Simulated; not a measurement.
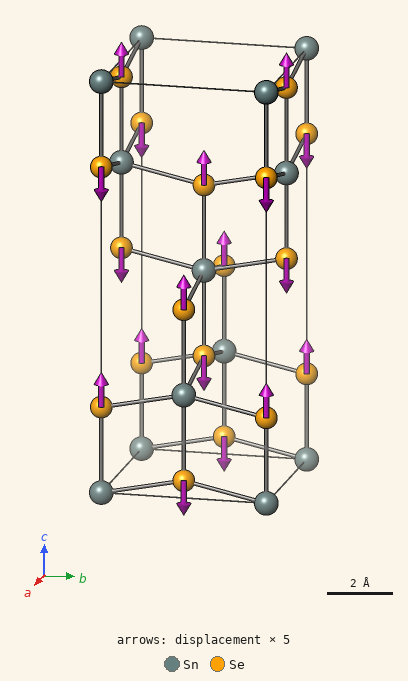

This is a relaxation of crystalline SnSe2 (built on the anatase type). The starting structure is drawn; purple arrows show the displacements (the part carried along by the change of the cell is left out), magnified 5 times.

The picture is a ball-and-stick view of the conventional cell (2 times the calculation's cell), seen slightly off an axis. Lengths and directions refer to the drawn axes.

Method: DFT, PBE, plane waves, PAW.

The input:
```yaml
crystal:
  lattice:
    - [-2.63304851, 2.63304851, 6.6089517601]
    - [2.63304851, -2.63304851, 6.6089517601]
    - [2.63304851, 2.63304851, -6.6089517601]
  atoms:
    - { symbol: Sn, position: [0.75, 0.25, 0.5] }
    - { symbol: Sn, position: [0.0, 0.0, 0.0] }
    - { symbol: Se, position: [0.542, 0.042, 0.5] }
    - { symbol: Se, position: [0.792, 0.792, 0.0] }
    - { symbol: Se, position: [0.208, 0.208, 0.0] }
    - { symbol: Se, position: [0.958, 0.458, 0.5] }
kpoints:
  mp_grid: { grid: [6, 6, 6] }
hamiltonian:
  xc: pbe
scf:
  occupations: { method: fermi_dirac, width: 0.02 }
relax:
  f_tol: 0.005
  cell: {}
```

Launched with:
```bash
dft run input.yaml --threads 2 --pin off --max-ram 20275MiB --backend cpu --events-out ev --progress --plain --runs-dir out
```

**Which element moves most?**

Selenium: up to 0.23 Å, against 0.00 Å for tin.

**Describe the change and its energy.**

The energy falls by 59.1 meV per atom in 7 accepted moves (8 points after the start). The largest force component goes from 0.29 to 0.0026 eV/Å. The pressure goes from 2.09 to 0.01 GPa. At 1 point the geometry stayed and the basis and grid were re-selected for the new cell (energy shift of 0.4 meV per atom at most each time). The largest moves relative to the cell, 0.23 Å, are those of Se3, Se4, Se5 and Se6. Se6 goes along +c. Sn stays in place. Cell: a = b 5.266 → 5.694 Å (+8.1 %), c 13.218 → 11.256 Å (−14.8 %). Volume −0.4 %. Near-neighbour distances that change, for instance: Sn1–Se3 2.749 → 2.569 Å, Sn1–Se4 2.691 → 2.858 Å. Bond angles that change, for instance: Sn2–Se6–Sn2 156.2° → 170.2°, Se3–Sn2–Se3 156.2° → 170.2°, Sn1–Se6–Sn2 101.9° → 94.9°. The space group stays I4_1/amd (No. 141). Cost: 46 s on 2 threads of AMD EPYC 7R13 Processor (Zen 3), on a shared host, peak memory 0.64 GiB.
